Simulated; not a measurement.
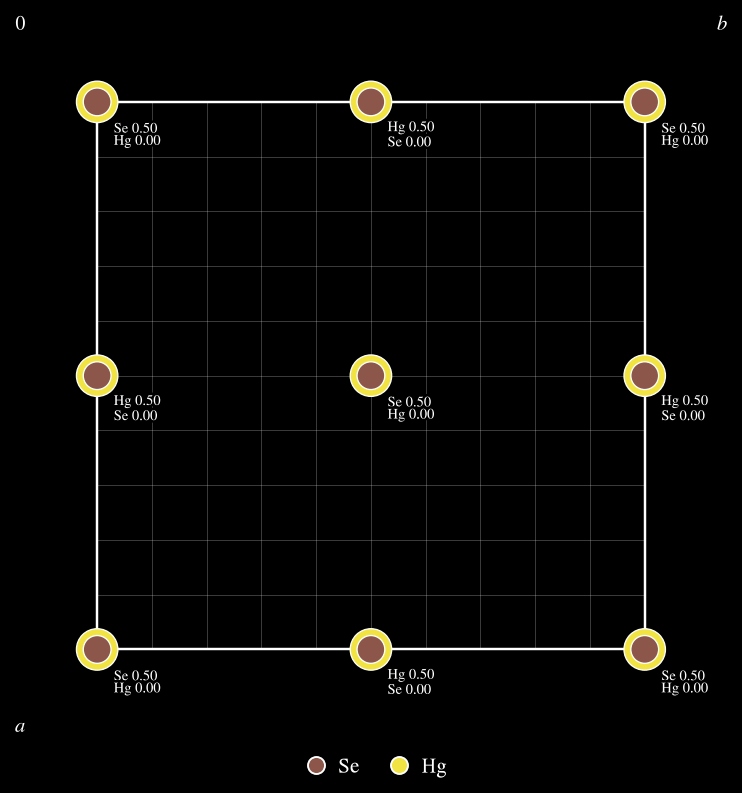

Plan of a unit cell projected along c (a down the page, b across); the numbers are heights as fractions of c, and atoms on the cell's edges are repeated. The grid marks tenths of a and b. Source: the geometry relaxed with DFT, PAW plane waves, r2scan; the starting structure was generated, so it need not be a known form of this composition. Geometry calculated from the standardised cell; symmetry tolerance 0.002 Å.

a = 5.740 Å, b = 5.740 Å, c = 5.740 Å, α = 90.00°, β = 90.00°, γ = 90.00°.

Q: What does the cell contain?

A: 4 Se, 4 Hg: HgSe, Z = 4.

Q: Give the fractional coordinates of all atoms, to two places.

A:
| atom | x | y | z |
| --- | --- | --- | --- |
| Se | 0.50 | 0.00 | 0.00 |
| Hg | 0.00 | 0.00 | 0.00 |
| Se | 0.50 | 0.50 | 0.50 |
| Hg | 0.00 | 0.50 | 0.50 |
| Se | 0.00 | 0.00 | 0.50 |
| Hg | 0.50 | 0.00 | 0.50 |
| Se | 0.00 | 0.50 | 0.00 |
| Hg | 0.50 | 0.50 | 0.00 |

Timing: the run behind this (2 atoms in its input) needed 20 s on 2 threads (processor not recorded). Command: `dft run input.yaml --threads 2 --pin off --max-ram 3584MiB --backend cpu --events-out ev --progress --plain --runs-dir out`. The program was a development build.
